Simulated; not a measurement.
**Al: single-point calculation**

Al (1 atom in the cell), computed with DFT, r2SCAN, plane waves, PAW, spin-polarised.

The structure was made by a generator, so it may or may not be a known phase. Some settings of this run were made unusual or wrong on purpose. Figures and captions count atoms from 1; the log counts them from 0 in places.

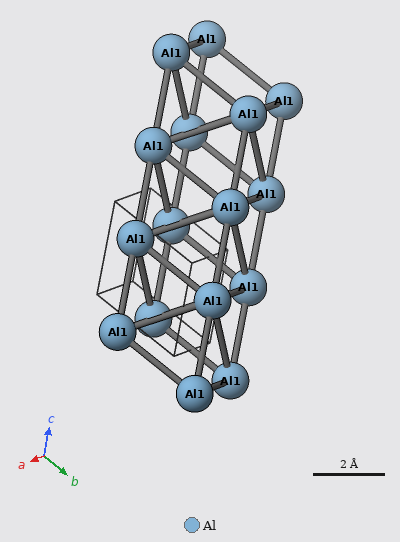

**Figure 1.** The structure (ball-and-stick view of the cell of the calculation, repeated 2 × 2 × 3, seen slightly off an axis; atoms are numbered from 1 in the order of the input). Near neighbours in the crystal (not all of them lie inside the picture): Al has 12 Al at 2.86 Å.

Input
```yaml
crystal:
  lattice:
    - [-1.4284835314, 1.4286841243, 2.0206707968]
    - [1.4284835314, -1.4286841243, 2.0206707968]
    - [1.4284835314, 1.4286841243, -2.0206707968]
  atoms:
    - { symbol: Al, position: [0.5, 0.5, 0.0] }
basis:
  ecutwfc: 500
kpoints:
  mp_grid: { grid: [26, 26, 26] }
hamiltonian:
  xc: r2scan
scf:
  occupations: { method: gaussian, width: 0.1 }
  max_iter: 50
output:
  forces: true
  eigenvalues: true
  stress: true
magnetization:
  spin_polarized: true
  initial_magnetization: 7
```

Command:
```bash
dft run input.yaml --threads 1 --pin off --max-ram 2560MiB --backend cpu --events-out ev --progress --plain --runs-dir out
```

The program's output
```
Engine: dft, aarch64-unknown-linux-gnu
Pseudopotentials: kind: paw
Pseudopotential: Al, paw, valence charge 3, recommended cutoff 500 eV (meta_gga), Al.paw
Functional definition: r2SCAN
  parameter k0 = 0.174
  parameter k1 = 0.065
  parameter a1 = 4.9479
  exchange = r2scan_x(k0 = k0, k1 = k1, a1 = a1)
  correlation = r2scan_c
Crystal: 1 atoms, lattice volume = 16.496 Å³
Basis set: ecut = 500 eV, 411 PW (Γ), exchange–correlation on 96×96×96 points (64 copies of the dense FFT grid, shifted against one another)
Bands: 9, of which v1, the nominal top of the filled ones, is band 2 counted from 1 (1 counted from 0)
Symmetry: 8 space group operations
Space group: Immm (ITA 71), of the structure as read, at distance tolerance 2.5e-5 Å
Magnetic group: BNS 71.533 (UNI 631), of the structure as read, at distance tolerance 2.5e-5 Å
k-points: 2471 of 17576
Non-local potential: Al, projectors of the file, l = 0: 2, l = 1: 2, l = 2: 1
PAW form: soft (Blöchl's): semilocal exchange-correlation on the pseudo side does not see the compensation charge
PAW frozen core: Al, regenerated for the run's functional (the file was generated under x = pbe(κ = 0.804, μ = 0.2195149727645171), c = pbe(β = 0.06672455060314922))
PAW one-centre angular grid: Al, 302 points (default); XC on 160 Gauss nodes
Initial density: superposition of atomic densities (chi_scale 0.1, normalization cell)
Starting moments: Σ|m| = 7 μB on 1 of 1 site
Initial wavefunctions: pseudopotential atomic-orbital guess
Functional: x = r2scan, c = r2scan; τ floored in thin density (d = 2e-4 eV/Å³)
SCF iter   1: F=—  HF=-537.938760 eV  |F-HF|=—  |Δ(HF+E_count)|=         —  Δρ=6.35e-2 (↑6.35e-2 ↓6.15e-2)  dr2=1.01e-1  dr2_τ=1.53e-3  dr2_m=5.70e-1  M=0.849 μB ∫|m|=0.849 μB  β_m=0.30  ethr=3.10e-3  ⟨swp⟩=4.5  Hψ=310989  notcnv=0
preconditioner: auto → none  [metal: Δε(μ)=0.018 eV  Ē_g=18.619 eV  σ=0.100 eV  W_gap=0.10  n_scr=0 (ndim 8)  ℏωp=15.8 eV  f_vac=0.000  D(μ)=0.39/eV (n_scr^D=0)]
SCF iter   2: F=—  HF=-538.427442 eV  |F-HF|=—  |Δ(HF+E_count)|=   4.89e-1  Δρ=4.81e-2 (↑4.81e-2 ↓4.67e-2)  dr2=4.31e-2  dr2_τ=8.45e-5  dr2_m=3.31e-1  M=0.730 μB ∫|m|=0.730 μB  β_m=0.30  ethr=3.10e-3  ⟨swp⟩=2.5  Hψ=119313  notcnv=0  defer=11981  κ⁻¹=1.0e0(r=1)
SCF iter   3: F=—  HF=-539.252984 eV  |F-HF|=—  |Δ(HF+E_count)|=   8.26e-1  Δρ=3.76e-2 (↑3.76e-2 ↓3.75e-2)  dr2=2.19e-3  dr2_τ=9.35e-5  dr2_m=2.12e-1  M=0.538 μB ∫|m|=0.538 μB  β_m=0.30  ethr=1.44e-3  ⟨swp⟩=2.6  Hψ=65668  notcnv=0  defer=11959  κ⁻¹=2.5e-3(r=2)
SCF iter   4: F=—  HF=-539.695962 eV  |F-HF|=—  |Δ(HF+E_count)|=   4.43e-1  Δρ=2.97e-2 (↑2.97e-2 ↓2.96e-2)  dr2=4.47e-5  dr2_τ=4.96e-5  dr2_m=1.33e-1  M=0.421 μB ∫|m|=0.421 μB  β_m=0.30  ethr=7.31e-5  ⟨swp⟩=2.5  Hψ=60739  notcnv=0  defer=11959  κ⁻¹=6.1e-4(r=3)
SCF iter   5: F=—  HF=-539.963453 eV  |F-HF|=—  |Δ(HF+E_count)|=   2.67e-1  Δρ=2.36e-2 (↑2.36e-2 ↓2.35e-2)  dr2=1.63e-4  dr2_τ=3.26e-5  dr2_m=8.37e-2  M=0.330 μB ∫|m|=0.330 μB  β_m=0.30  ethr=1.49e-6  ⟨swp⟩=2.1  Hψ=70448  notcnv=0  defer=11959  κ⁻¹=1.7e-6(r=4)
SCF iter   6: F=—  HF=-540.130069 eV  |F-HF|=—  |Δ(HF+E_count)|=   1.67e-1  Δρ=1.87e-2 (↑1.87e-2 ↓1.86e-2)  dr2=4.89e-4  dr2_τ=2.16e-5  dr2_m=5.24e-2  M=0.259 μB ∫|m|=0.259 μB  β_m=0.30  ethr=1.49e-6  ⟨swp⟩=2.0  Hψ=58518  notcnv=0  defer=11959  κ⁻¹=1.7e-6(r=5)
SCF iter   7: F=—  HF=-540.234422 eV  |F-HF|=—  |Δ(HF+E_count)|=   1.04e-1  Δρ=1.50e-2 (↑1.50e-2 ↓1.50e-2)  dr2=4.56e-4  dr2_τ=1.64e-5  dr2_m=3.38e-2  M=0.197 μB ∫|m|=0.197 μB  β_m=0.42  ethr=1.49e-6  ⟨swp⟩=2.0  Hψ=53401  notcnv=0  defer=11959
Mixer restart at iter 7: flushing history
spin-set hold released at iteration 7 (site moments contracting): the magnetisation degrees of freedom join the quasi-Newton model from the next iteration; the mixer history was flushed
SCF iter   8: F=—  HF=-540.324086 eV  |F-HF|=—  |Δ(HF+E_count)|=   8.97e-2  Δρ=1.07e-2 (↑1.07e-2 ↓1.07e-2)  dr2=3.19e-4  dr2_τ=1.44e-5  dr2_m=1.72e-2  M=0.131 μB ∫|m|=0.131 μB  β_m=1.20  ethr=1.49e-6  ⟨swp⟩=2.0  Hψ=61586  notcnv=0  defer=11967  κ⁻¹=1.0e0(r=1)
SCF iter   9: F=—  HF=-540.406118 eV  |F-HF|=—  |Δ(HF+E_count)|=   8.20e-2  Δρ=8.76e-4 (↑8.62e-4 ↓8.76e-4)  dr2=1.25e-6  dr2_τ=1.87e-6  dr2_m=1.14e-4  M=-0.007 μB ∫|m|=0.011 μB  β_m=1.20  ethr=1.49e-6  ⟨swp⟩=3.1  Hψ=73501  notcnv=0  defer=11963  κ⁻¹=8.0e-4(r=2)
SCF iter  10: F=—  HF=-540.406739 eV  |F-HF|=—  |Δ(HF+E_count)|=   6.21e-4  Δρ=2.01e-4 (↑1.95e-4 ↓2.01e-4)  dr2=2.05e-6  dr2_τ=2.30e-8  dr2_m=5.33e-6  M=0.001 μB ∫|m|=0.005 μB  β_m=1.20  ethr=4.18e-8  ⟨swp⟩=3.1  Hψ=50088  notcnv=0  defer=11951  κ⁻¹=2.0e-4(r=3)
SCF iter  11: F=—  HF=-540.406937 eV  |F-HF|=—  |Δ(HF+E_count)|=   1.98e-4  Δρ=1.61e-4 (↑1.50e-4 ↓1.61e-4)  dr2=7.17e-7  dr2_τ=4.48e-8  dr2_m=3.47e-6  M=0.002 μB ∫|m|=0.002 μB  β_m=1.20  ethr=4.18e-8  ⟨swp⟩=3.0  Hψ=48342  notcnv=0  defer=11951  κ⁻¹=3.6e-5(r=4)
SCF iter  12: F=—  HF=-540.406967 eV  |F-HF|=—  |Δ(HF+E_count)|=   3.07e-5  Δρ=7.42e-5 (↑6.85e-5 ↓7.42e-5)  dr2=2.61e-7  dr2_τ=9.51e-9  dr2_m=6.96e-7  M=0.001 μB ∫|m|=0.001 μB  β_m=1.20  ethr=2.39e-8  ⟨swp⟩=2.0  Hψ=41247  notcnv=0  defer=11951  κ⁻¹=2.9e-6(r=5)
SCF iter  13: F=—  HF=-540.406982 eV  |F-HF|=—  |Δ(HF+E_count)|=   1.47e-5  Δρ=3.79e-5 (↑3.58e-5 ↓3.79e-5)  dr2=7.18e-8  dr2_τ=2.26e-9  dr2_m=1.84e-7  M=0.001 μB ∫|m|=0.001 μB  β_m=1.20  ethr=3.33e-9  ⟨swp⟩=9.3  Hψ=288307  notcnv=0  κ⁻¹=5.1e-7(r=6)
SCF iter  14: F=—  HF=-540.406988 eV  |F-HF|=—  |Δ(HF+E_count)|=   6.08e-6  Δρ=7.69e-6 (↑7.02e-6 ↓7.69e-6)  dr2=1.54e-9  dr2_τ=9.57e-11  dr2_m=7.59e-9  M=0.000 μB ∫|m|=0.000 μB  β_m=1.20  ethr=2.39e-9  ⟨swp⟩=5.2  Hψ=196658  notcnv=0  κ⁻¹=1.2e-8(r=7)
SCF iter  15: F=—  HF=-540.406988 eV  |F-HF|=—  |Δ(HF+E_count)|=   2.53e-7  Δρ=6.82e-7 (↑6.50e-7 ↓6.82e-7)  dr2=1.39e-10  dr2_τ=4.56e-13  dr2_m=6.91e-12  M=0.000 μB ∫|m|=0.000 μB  β_m=0.37  ethr=5.13e-11  ⟨swp⟩=4.2  Hψ=187916  notcnv=0  κ⁻¹=1.3e-9(r=8)
SCF iter  16: F=—  HF=-540.406988 eV  |F-HF|=—  |Δ(HF+E_count)|=   3.23e-8  Δρ=3.61e-7 (↑3.61e-7 ↓2.41e-7)  dr2=5.47e-12  dr2_τ=3.54e-13  dr2_m=1.22e-11  M=0.000 μB ∫|m|=0.000 μB  β_m=1.20  ethr=4.63e-12  ⟨swp⟩=3.1  Hψ=86621  notcnv=0  κ⁻¹=9.8e-11(r=8)
SCF iter  17: F=-540.406988 eV  HF=-540.406988 eV  |F-HF|=2.01e-11  |Δ(HF+E_count)|=  9.93e-10  Δρ=7.15e-8 (↑6.47e-8 ↓7.15e-8)  dr2=4.07e-13  dr2_τ=6.40e-15  dr2_m=5.71e-13  M=0.000 μB ∫|m|=0.000 μB  ethr=1.00e-12  ⟨swp⟩=2.5  Hψ=70752  notcnv=0
SCF 1 converged in 17 iterations: F = -540.406988 eV  dr2 = 4.07e-13
  greatest PAW one-centre occupation: 0.435 electrons in one spin orbital (limit 2), on the Al atom at site 0 (counted from 0), in its partial waves of l = 0
```

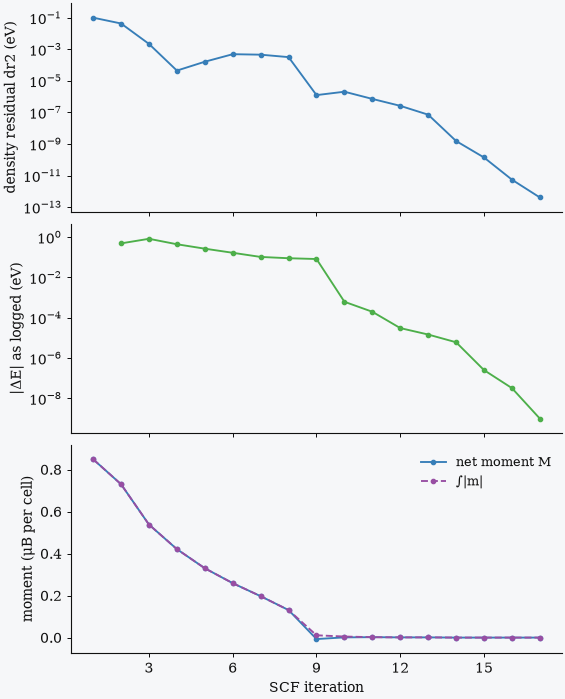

**Figure 2.** Convergence of the self-consistent field: density residual dr2, size of the energy change and magnetic moment against the SCF iteration. The residual falls unevenly and jumps up by a factor of two or more 2 times on the way down. The net moment goes from 0.8 to 0.0 μB per cell, and ∫|m| falls to zero.

```
WARN: the starting moments were not kept: the SCF closed with an absolute magnetisation of 1.2e-6 μB, where they sum to 7 μB in size (1 site). That is at most 0.1 of that sum. Measured as dr2_m measures the in/out step, that magnetisation stands 2.8e-13 eV from none, at or under the dr2_threshold of 1.0e-7 eV: it is no larger than a step whose dr2_m would equal this threshold. The system may hold no moment; this SCF shows only that its start led to no more than that. To try another start: raise the starting moments (crystal.atoms[].spin, magnetization.per_species, magnetization.initial_magnetization, or on a non-collinear deck that types none of these the spinor_matrix: blocks that start its atoms; where the total moment is fixed, keep their sum and leave initial_magnetization as it is; typed ones take the place of any that the run laid by itself, positive ones on a crystal's lanthanoids without a Hubbard term where scf.initial_density.shell_occupations: [] is typed) or, if the notice of its spin-set hold's release reads "site moments contracting" or "site moments show no strong build", lengthen the hold (scf.mixing.spin_hold: { on: { confirm: 4 } }). Each may lead to a state that holds a moment. A second SCF, from the converged charge density, with the starting moments and any scf.initial_density.shell_occupations laid on it anew, would have followed, and was not run: the deck does not ask for one (magnetization.retry_lost_moments is false, the default). To let it run, set magnetization.retry_lost_moments: true and run the deck again, where that key's refused combinations let it; where memory then withholds it, that run's warning says so.
this state was not tested for a lower state beside it, because the mixer in use, unlike msr1, does not test its closes by its own steps (another_mixer; see scf.mixing.algorithm and scf.lower_state_search)
SCF converged after 17 iterations
Magnetization: 0.0000 μB (1.5000 up, 1.5000 down)
Absolute magnetization: 0.0000 μB (∫|ρ↑−ρ↓|, with the PAW one-centre terms)
Spin contamination: 0.0000 ħ² per cell (⟨S²⟩ above its minimum at these occupations)
Per-site moments (μB) at R_I (Å): [(5.823203503234833e-7, 1.1784989134050001)]
Free energy (F): -540.406988 eV
Harris-Foulkes:  -540.406988 eV  (|F-HF|=2.01e-11)
Internal energy: -540.405199 eV  (E = F + TS)
E sigma→0 (E₀):  -540.406094 eV
Entropy (-TS):   -0.001789 eV (-1.789 meV/atom)
Fermi energy:    7.996740 eV
--- Per-component energies (eV) ---
  E_band       = 9.787658
  E_kinetic    = 22.968098
  E_local      = 10.280586  (includes V_loc(G=0)·N_el)
  E_nonlocal   = 9.529488
  E_hartree    = 0.115020
  E_xc         = -36.663150
  E_vxc        = -31.086885  (∫ρ·V_xc dr)
  E_paw        = -473.053538  (= ΣΔE_a)
  E_vpaw       = -3.354503  (= ΣTr[D̂ρ^β])
  E_aug_tail   = -0.000001  (compensation charges beyond the density's cutoff)
  E_vtau       = 1.220835  (kinetic-family band-sum trace: ∫τ·v_τ [+ j·A + Jᵃ·Aᵃ] dr)
  E_ewald      = -73.521595
  E_core_change = -0.060108  (= ΣΔE_core)
  E_smearing   = -0.001789  (= −TS)
  E_closure    = 0.000000  (closes the sum)
  Σ components = -540.406988   (vs F -540.406988, Δ=0.00e0)
--- Forces (eV/Å), atoms counted from 1 ---
  atom   1  Al     0.00000000     0.00000000     0.00000000
  max |Σ_I F_I| component: 9.86e-32 eV/Å
--- Stress (GPa, compression-positive) ---
       -3.000970      -0.000000      -0.000000
       -0.000000      -3.014134       0.000000
       -0.000000       0.000000      -3.017403
  P = ⅓ Tr σ = -3.0108 GPa (-30.108 kbar)
--- Band table (eV; the first three rows and the last of 4942) ---
  k-point 0 ↑: bands = ["-3.8630", "21.2609", "21.2612", "21.2655", "23.2157", "23.2190", "23.2209", "25.3671", "28.4373"]
  k-point 1 ↑: bands = ["-3.8060", "20.6982", "20.6999", "20.8338", "23.0785", "23.8635", "23.8643", "25.9104", "27.7284"]
  k-point 2 ↑: bands = ["-3.6352", "19.7365", "19.7381", "19.9179", "22.6950", "25.0676", "25.0685", "26.0437", "27.1676"]
  k-point 2470 ↓: bands = ["4.8083", "6.3271", "13.4424", "13.9816", "13.9870", "17.8819", "34.6204", "36.1025", "36.1028"]
```

What the run reported

| quantity | value |
| --- | --- |
| outcome | converged |
| space group (tolerance 0.01 Å) | Fm-3m (225) |
| electrons treated | 3 |
| free energy | −540.4070 eV |
| Fermi energy | 7.997 eV |
| gap on the k-point mesh | none (metallic) |
| net moment of the cell | 0.00 μB |
| integrated absolute moment | 0.00 μB |
| pressure | −3.01 GPa |
| largest force (length of the vector) | under 0.001 eV/Å |
| hardware | 1 thread of Arm Neoverse V1, 24 GiB of memory available, shared host |
| wall time | 3.3 min |
| peak memory | 1.2 GiB |

A setting was made wrong on purpose: a spin that needn't suit the system (`magnetization`). It hardly changed the energy here: the run converged to that of the sound run within 1 meV per atom. The program warns: starting moments were lost or changed; no lower state was ruled out.
